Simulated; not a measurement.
## Electronic structure of ZnO in real space

Input

```
crystal:
  lattice:
    - [0.0572933939, 2.2881593445, 2.2881593445]
    - [2.2881593445, 0.0572933939, 2.2881593445]
    - [2.2881593445, 2.2881593445, 0.0572933939]
  atoms:
    - { symbol: Zn, position: [0.0030328822, 0.0030328822, 0.0030328822] }
    - { symbol: O, position: [0.2469671178, 0.2469671178, 0.2469671178] }
kpoints:
  mp_grid: { grid: [10, 10, 10] }
  band_path:
    path:
      - [0.0, 0.0, 0.0]
      - [-0.5, -0.5, 0.0]
      - [-0.375, -0.375, 0.25]
      - [-0.375, 0.0, 0.375]
      - [0.0, 0.0, 0.5]
      - [-0.5, -0.25, 0.25]
    npoints: 1
hamiltonian:
  xc: pbe
scf:
  occupations: { method: fermi_dirac, width: 0.02 }
  n_extra_bands: 4
output:
  forces: true
  stress: true
  eigenvalues: true
  write_density: true
  write_potential: true
  elf: true
  volumetric_format: npy
```

Command:

```sh
dft run input.yaml --threads 2 --pin off --max-ram 2211MiB --backend cpu --events-out ev --progress --plain --runs-dir out
```

Below, planes, directions and counts refer to the conventional cell (a = 3.15 Å, b = 3.15 Å, c = 8.03 Å, α = 90.00°, β = 90.00°, γ = 120.00°).

Space group R3m; started from the zincblende prototype, which need not be the ambient phase; changed on purpose from its base cell (epitaxial 111 strain -2.0%); computed pressure about 10 GPa in this cell.

The calculation used DFT, PBE, plane waves, PAW.

The density is the valence pseudo-density of a PAW calculation; it isn't the true density close to the nuclei.

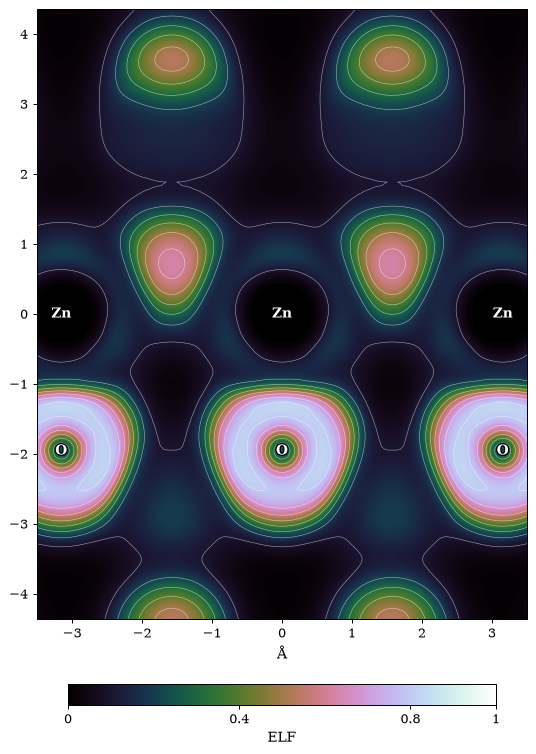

Figure 1. ELF on the (100) plane of the conventional cell.

Read the bonding off the picture.

Atoms in the plane: Zn and O.
Atoms just off the plane (Zn, 0.9 Å away and O, 0.9 Å away) can leave unmarked features too.
Zn–O (1.96 Å): the ELF peaks at about 0.85 in the valence shell of O, 0.6 Å from its nucleus, and is about 0.25 at the midpoint (no localised pair shows between them).

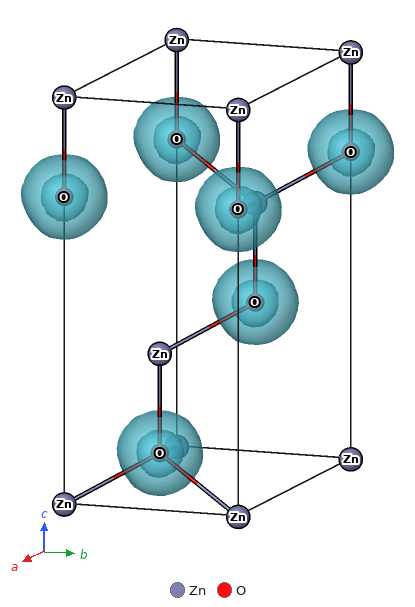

Figure 2. Isosurface of the ELF at 0.75 (cyan), seen at an oblique angle. Core shells and regions of very low density are left out. Sticks mark near contacts.

Describe the localisation domains.

At this value the surface marks out three regions wrapped around O (the valence shell of each), counted in one cell of 6 atoms. Regions shared between cells count once.

Metal or insulator at this level of theory?

It is gapped, with a Kohn–Sham gap of 0.69 eV at the computed k-points (the band edges may lie off the mesh, which would make the gap smaller).

The PBE single point behind this (2 atoms in its input) took 2.5 s (wall time) on 2 threads of Arm Neoverse V1. The host was shared, so the time is rough. The program was a development build.
